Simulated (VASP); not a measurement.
**Single-point calculation, with input and output: SiC (part 1 of 2)**

SiC (P1, 2 atoms in the cell), computed with DFT, plane waves, PAW, settings varied from a PBEsol run (VASP 6.6.1).

The structure was built on a prototype by a generator. Some settings of this run were made unusual or wrong on purpose.

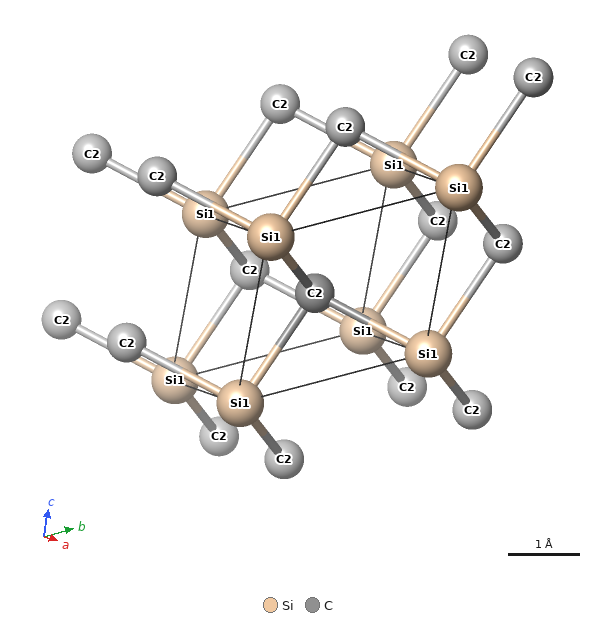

Fig. 1: The structure as given in the input (ball-and-stick view of the reduced cell, seen slightly off an axis; neighbours outside the cell are drawn fainter; atoms are numbered from 1 in the order of the input). Near neighbours in the crystal (not all of them lie inside the picture): Si has 3 C at 1.80 to 1.90 Å; C has 3 Si at 1.80 to 1.90 Å.

INCAR:
```
ENCUT = 520.000000
EDIFF = 1.00e-07
GGA = PS
PREC = Accurate
IBRION = -1
ISIF = 2
NBANDS = 11
NSW = 0
LASPH = .TRUE.
LCHARG = .FALSE.
LWAVE = .FALSE.
LREAL = .FALSE.
NELM = 94
ISMEAR = 2
SIGMA = 0.6
```

KPOINTS:
```
KPOINTS created by Atomic Simulation Environment
0
Gamma
10 10 10
0 0 0
```

POSCAR:
```
Si C
 1.0000000000000000
    -0.0444000000000000    1.9720000000000000    1.9421999999999999
     2.0186999999999999   -0.0989000000000000    1.9966999999999999
     1.9864999999999999    1.9943000000000000   -0.0668000000000000
 Si  C
   1   1
Cartesian
  1.9516700100000000  1.9732917699999999 -0.0082168700000000
  2.1014865899999999  1.7588326900000000  1.7757595999999998
```

Machine: 1 CPU thread, shared host.

Run as:
```bash
mpirun -np 1 vasp_std
```

OSZICAR:
```
N       E                     dE             d eps       ncg     rms          rms(c)
DAV:   1     0.202841339285E+01    0.20284E+01   -0.41287E+03 11907   0.630E+02
DAV:   2    -0.154129792063E+02   -0.17441E+02   -0.16477E+02 13943   0.109E+02
DAV:   3    -0.158728598389E+02   -0.45988E+00   -0.45873E+00 13445   0.138E+01
DAV:   4    -0.158738970470E+02   -0.10372E-02   -0.10372E-02 12340   0.816E-01
DAV:   5    -0.158738994457E+02   -0.23987E-05   -0.23979E-05 13365   0.367E-02    0.904E+00
DAV:   6    -0.142893835690E+02    0.15845E+01   -0.52539E+00 12372   0.104E+01    0.391E+00
DAV:   7    -0.142415689276E+02    0.47815E-01   -0.34226E-01 13368   0.341E+00    0.162E+00
DAV:   8    -0.142340363184E+02    0.75326E-02   -0.15209E-02 12046   0.783E-01    0.287E-01
DAV:   9    -0.142336398107E+02    0.39651E-03   -0.17343E-03 13263   0.235E-01    0.105E-01
DAV:  10    -0.142336073968E+02    0.32414E-04   -0.17506E-04 11957   0.796E-02    0.318E-02
DAV:  11    -0.142336076205E+02   -0.22370E-06   -0.69817E-06 12608   0.201E-02    0.179E-02
DAV:  12    -0.142336075354E+02    0.85046E-07   -0.49062E-07 12383   0.428E-03
   1 F= -.14233608E+02 E0= -.14233712E+02  d E =0.416364E-03
```

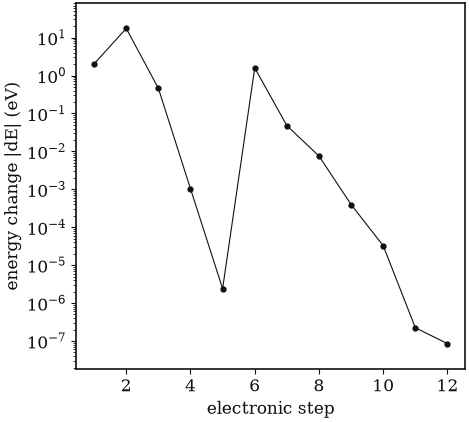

Fig. 2: Convergence of the self-consistent field: energy change |dE| against the electronic step. It takes 12 electronic steps. The density is held fixed in the first few steps, and dE rises again when its update begins.

Parts of OUTCAR:
```
k-points           NKPTS =    504   k-points in BZ     NKDIM =    504   number of bands    NBANDS=     11

   NELECT =       8.0000    total number of electrons

   dimension x,y,z NGX =    24 NGY =   24 NGZ =   24
   dimension x,y,z NGXF=    48 NGYF=   48 NGZF=   48

  energy-cutoff  :      520.00
  volume of cell :       16.46
      direct lattice vectors                 reciprocal lattice vectors
    -0.044400000  1.972000000  1.942200000    -0.241447356  0.249092785  0.256445662
     2.018700000 -0.098900000  1.996700000     0.243247957 -0.234147115  0.243300545
     1.986500000  1.994300000 -0.066800000     0.250810514  0.243509942 -0.241512521

 k-points in reciprocal lattice and weights: KPOINTS created by Atomic Simulation Env
   0.00000000  0.00000000  0.00000000       0.001
   0.10000000  0.00000000 -0.00000000       0.002
   0.20000000  0.00000000 -0.00000000       0.002
   0.30000000  0.00000000 -0.00000000       0.002
   0.40000000  0.00000000 -0.00000000       0.002
   0.50000000  0.00000000  0.00000000       0.001
  -0.00000000  0.10000000  0.00000000       0.002
   0.10000000  0.10000000 -0.00000000       0.002
   0.20000000  0.10000000  0.00000000       0.002
   0.30000000  0.10000000 -0.00000000       0.002
   0.40000000  0.10000000  0.00000000       0.002
   0.50000000  0.10000000  0.00000000       0.002
  -0.40000000  0.10000000 -0.00000000       0.002
  -0.30000000  0.10000000 -0.00000000       0.002
  -0.20000000  0.10000000  0.00000000       0.002
  -0.10000000  0.10000000 -0.00000000       0.002
  -0.00000000  0.20000000  0.00000000       0.002
   0.10000000  0.20000000 -0.00000000       0.002
   0.20000000  0.20000000 -0.00000000       0.002
   0.30000000  0.20000000 -0.00000000       0.002
   0.40000000  0.20000000 -0.00000000       0.002
   0.50000000  0.20000000  0.00000000       0.002
  -0.40000000  0.20000000 -0.00000000       0.002
  -0.30000000  0.20000000 -0.00000000       0.002
  -0.20000000  0.20000000 -0.00000000       0.002
  -0.10000000  0.20000000 -0.00000000       0.002
   0.00000000  0.30000000 -0.00000000       0.002
   0.10000000  0.30000000  0.00000000       0.002
   0.20000000  0.30000000  0.00000000       0.002
   0.30000000  0.30000000 -0.00000000       0.002
   0.40000000  0.30000000  0.00000000       0.002
   0.50000000  0.30000000  0.00000000       0.002
  -0.40000000  0.30000000 -0.00000000       0.002
  -0.30000000  0.30000000  0.00000000       0.002
  -0.20000000  0.30000000  0.00000000       0.002
  -0.10000000  0.30000000  0.00000000       0.002
   0.00000000  0.40000000 -0.00000000       0.002
   0.10000000  0.40000000 -0.00000000       0.002
   0.20000000  0.40000000  0.00000000       0.002
   0.30000000  0.40000000 -0.00000000       0.002
   0.40000000  0.40000000 -0.00000000       0.002
   0.50000000  0.40000000  0.00000000       0.002
  -0.40000000  0.40000000  0.00000000       0.002
  -0.30000000  0.40000000 -0.00000000       0.002
  -0.20000000  0.40000000 -0.00000000       0.002
  -0.10000000  0.40000000  0.00000000       0.002
   0.00000000  0.50000000 -0.00000000       0.001
   0.10000000  0.50000000 -0.00000000       0.002
   0.20000000  0.50000000  0.00000000       0.002
   0.30000000  0.50000000 -0.00000000       0.002
   0.40000000  0.50000000  0.00000000       0.002
   0.50000000  0.50000000  0.00000000       0.001
  -0.00000000  0.00000000  0.10000000       0.002
   0.10000000  0.00000000  0.10000000       0.002
   0.20000000  0.00000000  0.10000000       0.002
   0.30000000 -0.00000000  0.10000000       0.002
   0.40000000  0.00000000  0.10000000       0.002
   0.50000000 -0.00000000  0.10000000       0.002
  -0.40000000 -0.00000000  0.10000000       0.002
  -0.30000000  0.00000000  0.10000000       0.002
  -0.20000000 -0.00000000  0.10000000       0.002
  -0.10000000  0.00000000  0.10000000       0.002
   0.00000000  0.10000000  0.10000000       0.002
   0.10000000  0.10000000  0.10000000       0.002
   0.20000000  0.10000000  0.10000000       0.002
   0.30000000  0.10000000  0.10000000       0.002
   0.40000000  0.10000000  0.10000000       0.002
   0.50000000  0.10000000  0.10000000       0.002
  -0.40000000  0.10000000  0.10000000       0.002
  -0.30000000  0.10000000  0.10000000       0.002
  -0.20000000  0.10000000  0.10000000       0.002
  -0.10000000  0.10000000  0.10000000       0.002
  -0.00000000  0.20000000  0.10000000       0.002
   0.10000000  0.20000000  0.10000000       0.002
   0.20000000  0.20000000  0.10000000       0.002
   0.30000000  0.20000000  0.10000000       0.002
   0.40000000  0.20000000  0.10000000       0.002
   0.50000000  0.20000000  0.10000000       0.002
  -0.40000000  0.20000000  0.10000000       0.002
  -0.30000000  0.20000000  0.10000000       0.002
  -0.20000000  0.20000000  0.10000000       0.002
  -0.10000000  0.20000000  0.10000000       0.002
   0.00000000  0.30000000  0.10000000       0.002
   0.10000000  0.30000000  0.10000000       0.002
   0.20000000  0.30000000  0.10000000       0.002
   0.30000000  0.30000000  0.10000000       0.002
   0.40000000  0.30000000  0.10000000       0.002
   0.50000000  0.30000000  0.10000000       0.002
  -0.40000000  0.30000000  0.10000000       0.002
  -0.30000000  0.30000000  0.10000000       0.002
  -0.20000000  0.30000000  0.10000000       0.002
  -0.10000000  0.30000000  0.10000000       0.002
   0.00000000  0.40000000  0.10000000       0.002
   0.10000000  0.40000000  0.10000000       0.002
   0.20000000  0.40000000  0.10000000       0.002
   0.30000000  0.40000000  0.10000000       0.002
   0.40000000  0.40000000  0.10000000       0.002
   0.50000000  0.40000000  0.10000000       0.002
  -0.40000000  0.40000000  0.10000000       0.002
  -0.30000000  0.40000000  0.10000000       0.002
  -0.20000000  0.40000000  0.10000000       0.002
  -0.10000000  0.40000000  0.10000000       0.002
   0.00000000  0.50000000  0.10000000       0.002
   0.10000000  0.50000000  0.10000000       0.002
   0.20000000  0.50000000  0.10000000       0.002
   0.30000000  0.50000000  0.10000000       0.002
   0.40000000  0.50000000  0.10000000       0.002
   0.50000000  0.50000000  0.10000000       0.002
  -0.40000000  0.50000000  0.10000000       0.002
  -0.30000000  0.50000000  0.10000000       0.002
  -0.20000000  0.50000000  0.10000000       0.002
  -0.10000000  0.50000000  0.10000000       0.002
  -0.00000000 -0.40000000  0.10000000       0.002
   0.10000000 -0.40000000  0.10000000       0.002
   0.20000000 -0.40000000  0.10000000       0.002
   0.30000000 -0.40000000  0.10000000       0.002
   0.40000000 -0.40000000  0.10000000       0.002
   0.50000000 -0.40000000  0.10000000       0.002
  -0.40000000 -0.40000000  0.10000000       0.002
  -0.30000000 -0.40000000  0.10000000       0.002
  -0.20000000 -0.40000000  0.10000000       0.002
  -0.10000000 -0.40000000  0.10000000       0.002
   0.00000000 -0.30000000  0.10000000       0.002
   0.10000000 -0.30000000  0.10000000       0.002
   0.20000000 -0.30000000  0.10000000       0.002
   0.30000000 -0.30000000  0.10000000       0.002
   0.40000000 -0.30000000  0.10000000       0.002
   0.50000000 -0.30000000  0.10000000       0.002
  -0.40000000 -0.30000000  0.10000000       0.002
  -0.30000000 -0.30000000  0.10000000       0.002
  -0.20000000 -0.30000000  0.10000000       0.002
  -0.10000000 -0.30000000  0.10000000       0.002
   0.00000000 -0.20000000  0.10000000       0.002
   0.10000000 -0.20000000  0.10000000       0.002
   0.20000000 -0.20000000  0.10000000       0.002
   0.30000000 -0.20000000  0.10000000       0.002
   0.40000000 -0.20000000  0.10000000       0.002
   0.50000000 -0.20000000  0.10000000       0.002
  -0.40000000 -0.20000000  0.10000000       0.002
  -0.30000000 -0.20000000  0.10000000       0.002
  -0.20000000 -0.20000000  0.10000000       0.002
  -0.10000000 -0.20000000  0.10000000       0.002
   0.00000000 -0.10000000  0.10000000       0.002
   0.10000000 -0.10000000  0.10000000       0.002
   0.20000000 -0.10000000  0.10000000       0.002
   0.30000000 -0.10000000  0.10000000       0.002
   0.40000000 -0.10000000  0.10000000       0.002
   0.50000000 -0.10000000  0.10000000       0.002
  -0.40000000 -0.10000000  0.10000000       0.002
  -0.30000000 -0.10000000  0.10000000       0.002
  -0.20000000 -0.10000000  0.10000000       0.002
  -0.10000000 -0.10000000  0.10000000       0.002
  -0.00000000  0.00000000  0.20000000       0.002
   0.10000000  0.00000000  0.20000000       0.002
   0.20000000  0.00000000  0.20000000       0.002
   0.30000000  0.00000000  0.20000000       0.002
   0.40000000  0.00000000  0.20000000       0.002
   0.50000000 -0.00000000  0.20000000       0.002
  -0.40000000  0.00000000  0.20000000       0.002
  -0.30000000 -0.00000000  0.20000000       0.002
  -0.20000000  0.00000000  0.20000000       0.002
  -0.10000000  0.00000000  0.20000000       0.002
  -0.00000000  0.10000000  0.20000000       0.002
   0.10000000  0.10000000  0.20000000       0.002
   0.20000000  0.10000000  0.20000000       0.002
   0.30000000  0.10000000  0.20000000       0.002
   0.40000000  0.10000000  0.20000000       0.002
   0.50000000  0.10000000  0.20000000       0.002
  -0.40000000  0.10000000  0.20000000       0.002
  -0.30000000  0.10000000  0.20000000       0.002
  -0.20000000  0.10000000  0.20000000       0.002
  -0.10000000  0.10000000  0.20000000       0.002
   0.00000000  0.20000000  0.20000000       0.002
   0.10000000  0.20000000  0.20000000       0.002
   0.20000000  0.20000000  0.20000000       0.002
   0.30000000  0.20000000  0.20000000       0.002
   0.40000000  0.20000000  0.20000000       0.002
   0.50000000  0.20000000  0.20000000       0.002
  -0.40000000  0.20000000  0.20000000       0.002
  -0.30000000  0.20000000  0.20000000       0.002
  -0.20000000  0.20000000  0.20000000       0.002
  -0.10000000  0.20000000  0.20000000       0.002
   0.00000000  0.30000000  0.20000000       0.002
   0.10000000  0.30000000  0.20000000       0.002
   0.20000000  0.30000000  0.20000000       0.002
   0.30000000  0.30000000  0.20000000       0.002
   0.40000000  0.30000000  0.20000000       0.002
   0.50000000  0.30000000  0.20000000       0.002
  -0.40000000  0.30000000  0.20000000       0.002
  -0.30000000  0.30000000  0.20000000       0.002
  -0.20000000  0.30000000  0.20000000       0.002
  -0.10000000  0.30000000  0.20000000       0.002
  -0.00000000  0.40000000  0.20000000       0.002
   0.10000000  0.40000000  0.20000000       0.002
   0.20000000  0.40000000  0.20000000       0.002
   0.30000000  0.40000000  0.20000000       0.002
   0.40000000  0.40000000  0.20000000       0.002
   0.50000000  0.40000000  0.20000000       0.002
  -0.40000000  0.40000000  0.20000000       0.002
  -0.30000000  0.40000000  0.20000000       0.002
  -0.20000000  0.40000000  0.20000000       0.002
  -0.10000000  0.40000000  0.20000000       0.002
   0.00000000  0.50000000  0.20000000       0.002
   0.10000000  0.50000000  0.20000000       0.002
   0.20000000  0.50000000  0.20000000       0.002
   0.30000000  0.50000000  0.20000000       0.002
   0.40000000  0.50000000  0.20000000       0.002
   0.50000000  0.50000000  0.20000000       0.002
  -0.40000000  0.50000000  0.20000000       0.002
  -0.30000000  0.50000000  0.20000000       0.002
  -0.20000000  0.50000000  0.20000000       0.002
  -0.10000000  0.50000000  0.20000000       0.002
  -0.00000000 -0.40000000  0.20000000       0.002
   0.10000000 -0.40000000  0.20000000       0.002
   0.20000000 -0.40000000  0.20000000       0.002
   0.30000000 -0.40000000  0.20000000       0.002
   0.40000000 -0.40000000  0.20000000       0.002
   0.50000000 -0.40000000  0.20000000       0.002
  -0.40000000 -0.40000000  0.20000000       0.002
  -0.30000000 -0.40000000  0.20000000       0.002
  -0.20000000 -0.40000000  0.20000000       0.002
  -0.10000000 -0.40000000  0.20000000       0.002
   0.00000000 -0.30000000  0.20000000       0.002
   0.10000000 -0.30000000  0.20000000       0.002
   0.20000000 -0.30000000  0.20000000       0.002
   0.30000000 -0.30000000  0.20000000       0.002
   0.40000000 -0.30000000  0.20000000       0.002
   0.50000000 -0.30000000  0.20000000       0.002
  -0.40000000 -0.30000000  0.20000000       0.002
  -0.30000000 -0.30000000  0.20000000       0.002
  -0.20000000 -0.30000000  0.20000000       0.002
  -0.10000000 -0.30000000  0.20000000       0.002
   0.00000000 -0.20000000  0.20000000       0.002
   0.10000000 -0.20000000  0.20000000       0.002
   0.20000000 -0.20000000  0.20000000       0.002
   0.30000000 -0.20000000  0.20000000       0.002
   0.40000000 -0.20000000  0.20000000       0.002
   0.50000000 -0.20000000  0.20000000       0.002
  -0.40000000 -0.20000000  0.20000000       0.002
  -0.30000000 -0.20000000  0.20000000       0.002
  -0.20000000 -0.20000000  0.20000000       0.002
  -0.10000000 -0.20000000  0.20000000       0.002
   0.00000000 -0.10000000  0.20000000       0.002
   0.10000000 -0.10000000  0.20000000       0.002
   0.20000000 -0.10000000  0.20000000       0.002
   0.30000000 -0.10000000  0.20000000       0.002
   0.40000000 -0.10000000  0.20000000       0.002
   0.50000000 -0.10000000  0.20000000       0.002
  -0.40000000 -0.10000000  0.20000000       0.002
  -0.30000000 -0.10000000  0.20000000       0.002
  -0.20000000 -0.10000000  0.20000000       0.002
  -0.10000000 -0.10000000  0.20000000       0.002
  -0.00000000  0.00000000  0.30000000       0.002
   0.10000000  0.00000000  0.30000000       0.002
   0.20000000 -0.00000000  0.30000000       0.002
   0.30000000 -0.00000000  0.30000000       0.002
   0.40000000  0.00000000  0.30000000       0.002
   0.50000000  0.00000000  0.30000000       0.002
  -0.40000000 -0.00000000  0.30000000       0.002
  -0.30000000  0.00000000  0.30000000       0.002
  -0.20000000 -0.00000000  0.30000000       0.002
  -0.10000000  0.00000000  0.30000000       0.002
  -0.00000000  0.10000000  0.30000000       0.002
   0.10000000  0.10000000  0.30000000       0.002
   0.20000000  0.10000000  0.30000000       0.002
   0.30000000  0.10000000  0.30000000       0.002
   0.40000000  0.10000000  0.30000000       0.002
   0.50000000  0.10000000  0.30000000       0.002
  -0.40000000  0.10000000  0.30000000       0.002
  -0.30000000  0.10000000  0.30000000       0.002
  -0.20000000  0.10000000  0.30000000       0.002
  -0.10000000  0.10000000  0.30000000       0.002
  -0.00000000  0.20000000  0.30000000       0.002
```

Run time: the VASP run behind this (2 atoms in its input) took 58 s on one MPI rank of Intel Xeon Platinum 8488C. The machine was shared with other jobs.
